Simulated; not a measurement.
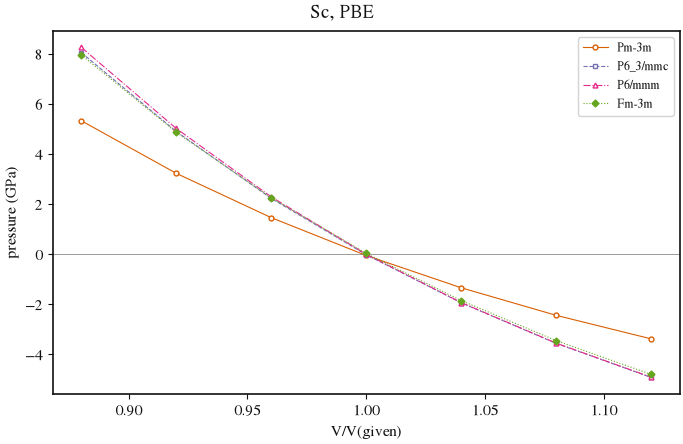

The plot gives the computed pressure against V/V(given), with one curve for each structure, for Sc.

Method: plane-wave DFT, scalar-relativistic PAW made under PBE with cores redone for the functional, no dispersion; the given relaxed cell is scaled uniformly, energy at zero smearing counts from the unscaled cell, pressure at the given Fermi-Dirac smearing is positive in compression. Level: PBE, no spin polarisation.

wave cutoff 420 eV; smearing width 0.1 eV.

Settings that differ: Pm-3m: k mesh 12×12×12; P6_3/mmc: k mesh 12×12×4; P6/mmm: k mesh 8×8×11; Fm-3m: k mesh 13×13×13; V(given) differs: Pm-3m 26.29 Å³/atom, P6_3/mmc 24.74 Å³/atom, P6/mmm 24.55 Å³/atom, Fm-3m 24.75 Å³/atom.

Q: Order the curves by fitted bulk modulus, smallest first.

A: Pm-3m 35.0, Fm-3m 51.1, P6_3/mmc 52.2, P6/mmm 53.1 GPa.

Q: For Pm-3m: read off the course of the pressure.

A: It falls from 5.33 GPa at V/V(given) 0.88 to −3.38 GPa at 1.12, and changes sign near 1.00.

Q: For P6_3/mmc: read off the course of the pressure.

A: It falls from 8.05 GPa at V/V(given) 0.88 to −4.92 GPa at 1.12, and changes sign near 1.00.

Q: For P6/mmm: how does the pressure vary with V/V(given)?

A: It falls from 8.26 GPa at V/V(given) 0.88 to −4.91 GPa at 1.12, and changes sign near 1.00.

Run times: 28 timed runs behind this (PBE equation of state) took 2 to 17 s of wall time each (median 4.9 s), on one thread of Intel Xeon Platinum 8259CL (Skylake/Cascade Lake). Launch command: `dft run input.yaml --threads 1 --pin off --max-ram 3584MiB --backend cpu --events-out ev --progress --plain --runs-dir out`. The hosts were shared, and the program was a development build.
